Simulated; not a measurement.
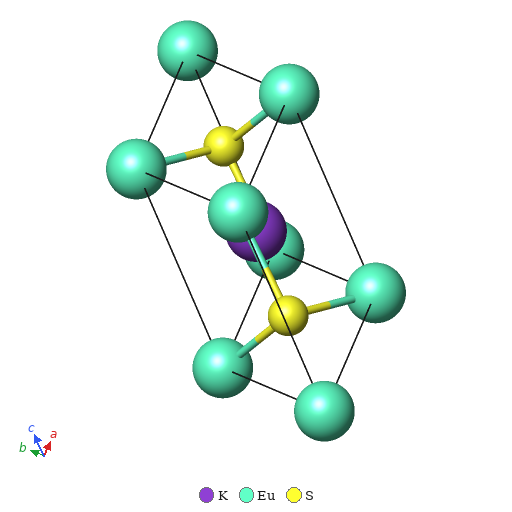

System: KEuS₂, space group R-3m (No. 166) (cell built by us, not taken from a database). The picture shows the cell.

The given structure:
```xyz
4
Lattice="2.0649 1.1922 7.1624 -2.0649 1.1922 7.1624 0.0000 -2.3844 7.1624" Properties=species:S:1:pos:R:3 pbc="T T T"
K     0.0000    0.0000   10.7436
Eu    0.0000    0.0000    0.0000
S     0.0000    0.0000    5.6902
S     0.0000    0.0000   15.7971
```

One of the inputs:
```
crystal:
  lattice:
    - [2.0649088238, 1.1921756653, 7.1624308871]
    - [-2.0649088238, 1.1921756653, 7.1624308871]
    - [0.0, -2.3843513305, 7.1624308871]
  atoms:
    - { symbol: K, position: [0.5, 0.5, 0.5] }
    - { symbol: Eu, position: [0.0, 0.0, 0.0] }
    - { symbol: S, position: [0.2648181687, 0.2648181687, 0.2648181687] }
    - { symbol: S, position: [0.7351818313, 0.7351818313, 0.7351818313] }
basis:
  ecutwfc: 420
  ecutrho_ratio: 4
kpoints:
  mp_grid: { grid: [8, 8, 8] }
hamiltonian:
  xc: pbe
  hubbard: { sites: [{ species: Eu, l: f, u_eff: 7.0 }] }
scf:
  occupations: { method: gaussian, width: 0.05 }
output:
  forces: true
  stress: true
  eigenvalues: true
  populations: true
  hubbard: { sites: [{ species: Eu, l: f }] }
```

Launched with:
```bash
dft run input.yaml --threads 4 --pin off --max-ram 9216MiB --backend cpu --events-out ev --progress --plain --runs-dir out
```

Computed with an electronic-structure code: plane-wave density functional theory, PAW datasets, Gaussian smearing 0.05 eV: magnetic starts at the geometry given; energies counted from the first row's state on a like mesh; signs (u up, d down) over the magnetic atoms in order. Level: PBE+U, collinear spin. Hubbard U_eff: Eu 7 eV.

- PAW set: soft_2
- wave cutoff: 420 eV
- k mesh of first row: 8×8×8

Key: 1 = ferromagnetic (signs u); 2 = no spin polarisation; 3 = small parallel starting moments (signs u).

Predict the energy relative to the first start of each magnetic start.

Among these starts the lowest are no. 1 and no. 3, which are equal within what the calculation resolves; no. 2 is 2278 meV/atom higher. In rising order: no. 1 (0), no. 3 (0), no. 2 (2278), in meV/atom. The largest moment, in μB, is 6.106 for no. 1, 0.000 for no. 2 and 6.106 for no. 3. The pressure, in GPa, is 1.50 for no. 1, 1.39 for no. 2 and 1.50 for no. 3. The gap on the k mesh, in eV, is 0.253 for no. 1, 0.000 for no. 2 and 0.253 for no. 3.

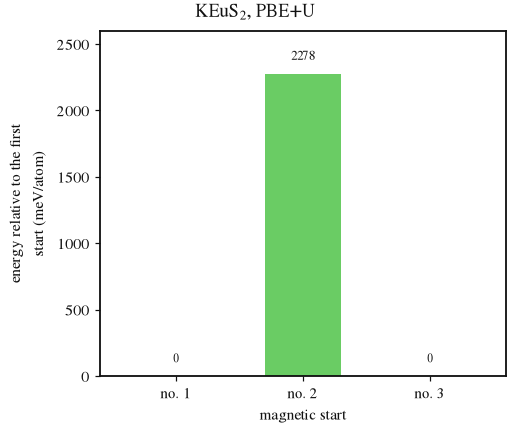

Wall times with 4 atoms in the input, where recorded: PBE+U single point (2 runs), 3.5 to 4.8 s each; PBE+U fixed-volume relaxation, 16 s. They ran on 4 threads of Intel Xeon 6975P-C (Granite Rapids). The times give a sense of scale, and aren't a controlled comparison. The hosts were shared, so the times are rough. The program was a development build.
